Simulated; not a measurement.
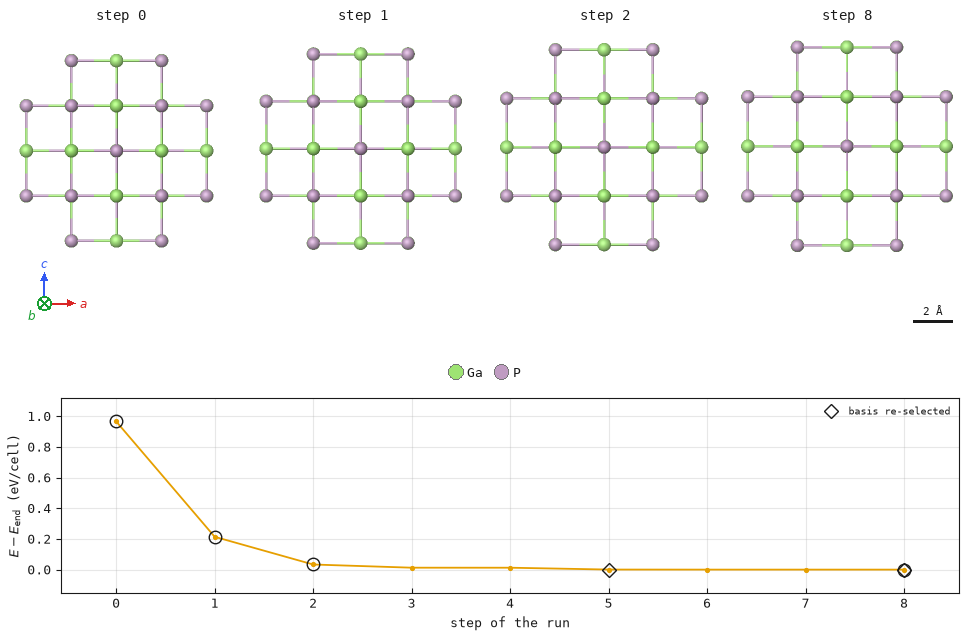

Frames of a relaxation of crystalline GaP (a generated structure, set up in Fm-3m), marked on the history of the run. A ball-and-stick model of the conventional cell (4 times the calculation's cell), seen along the b axis. Lengths and directions refer to the drawn axes.

Case: cell and atoms relaxed from a first guess.

The calculation used DFT, PBE, PAW with the program's default frozen-core files, scalar-relativistic. Settings: plane-wave cutoff 420 eV; k-point mesh 12 × 12 × 12; occupations fermi dirac; smearing width 0.05 eV; no spin polarisation; cell and atoms relaxed; force threshold 0.005 eV/Å; at most 80 steps.

What happens along the run?

Answer. No atom moves by more than 0.005 Å relative to the cell. The volume changes by +32.9 %, with a = b = c 4.694 → 5.161 Å (+9.9 %). Near-neighbour distances that change, for instance: Ga–P 2.347 → 2.580 Å. The space group stays Fm-3m (No. 225). Over 6 accepted moves (8 points after the start) the energy falls by 0.966 eV per cell of the calculation. All forces vanish by symmetry, so only the cell relaxes. The pressure goes from 47.23 to 0.00 GPa. The SCF was repeated twice at an unchanged geometry on a basis and grid sized afresh for the cell, which shifted the energy by 12.0 meV per cell of the calculation at most. From step 0 to 1: volume +15.3 %, energy −0.752 eV per cell of the calculation. From step 1 to 2: volume +9.4 %, energy −0.181 eV per cell of the calculation. From step 2 to 8: volume +5.3 %, energy −33.4 meV per cell of the calculation.

| step | E − E(0), meV/atom | pressure, GPa | volume, Å³/atom | note |
| --- | --- | --- | --- | --- |
| 0 | 0.00 | 47.23 | 12.932 |  |
| 1 | -375.86 | 16.95 | 14.917 |  |
| 2 | -466.12 | 4.75 | 16.315 |  |
| 3 | -476.53 | 0.42 | 16.993 |  |
| 4 | -476.60 | 0.00 | 17.068 |  |
| 5 | -482.61 | 0.60 | 17.068 | same geometry, new basis |
| 6 | -482.79 | 0.06 | 17.172 |  |
| 7 | -482.79 | 0.00 | 17.183 |  |
| 8 | -482.82 | 0.00 | 17.183 | same geometry, new basis |

Run time: the run behind this (2 atoms in its input) needed 17 s of wall time on one thread (processor not recorded). Launch command: `dft run input.yaml --threads 1 --pin off --max-ram 2048MiB --backend cpu --events-out ev --progress --plain --runs-dir out`. The program was a development build.
